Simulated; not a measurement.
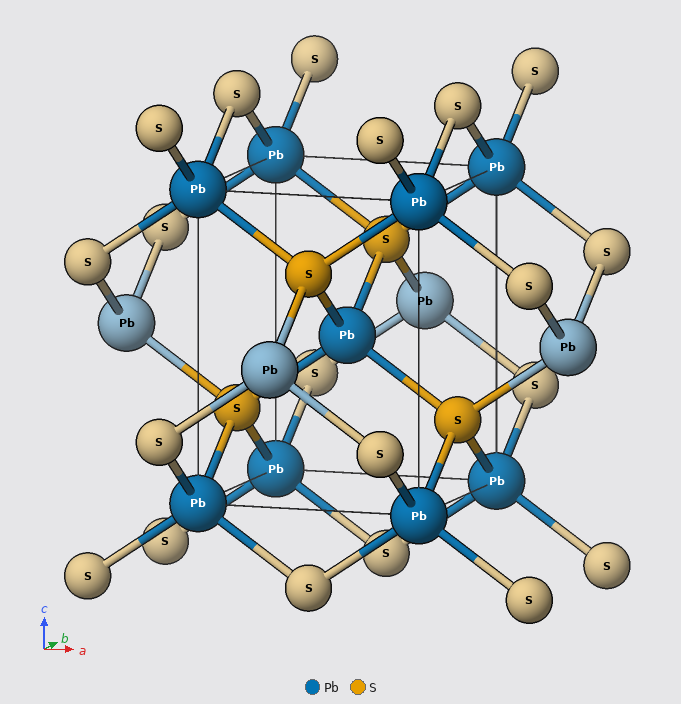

The image is a ball-and-stick drawing of a crystal, viewed slightly off an axis. The conventional unit cell is outlined; an atom on or near a face, edge or corner is repeated at each equivalent position. Outside the box, the atoms bonded to those within are drawn, in fainter colours.

PbS, space group I-4m2 (No. 119), a = 4.860 Å, b = 4.860 Å, c = 6.602 Å, α = 90.00°, β = 90.00°, γ = 90.00°. Origin of the cell: a structure type filled with these elements by a generator (whether the compound takes this form wasn't checked). The cell was then strained or its atoms displaced on purpose. It was run through an electronic-structure code as a DFT input.

This one geometry was computed with an electronic-structure code (DFT, plane waves, PAW) at three levels of theory: r2SCAN, PBE and HSE06. It was relaxed with r2SCAN and then strained.

> How does the band gap change with the level of theory?

PBE: a gap of 0.95 eV, indirect; r2SCAN: a gap of 1.11 eV, indirect; HSE06: a gap of 1.37 eV, indirect.

> Collect the results in a table.

| level | cutoff (eV) | k-mesh of the run's cell | gap (eV) | pressure (GPa) |
| --- | --- | --- | --- | --- |
| r2SCAN | 500 | 6×6×6 | 1.11 | -2.7 |
| PBE | 420 | 6×6×6 | 0.95 | -1.9 |
| HSE06 | 420 | 4×4×4 | 1.37 | -2.6 |

Gaps are taken on the k-mesh or band path of each run.

Wall time of the runs with 2 atoms in the input: PBE single point, 1.4 s; r2SCAN single point, 2.7 s; HSE06 single point, 16 s. They ran on 4 threads (processor not recorded). Launch command: `dft run input.yaml --threads 4 --pin off --max-ram 3686MiB --backend cpu --events-out ev --progress --plain --runs-dir out`. This isn't a like-for-like benchmark. The program was a development build.
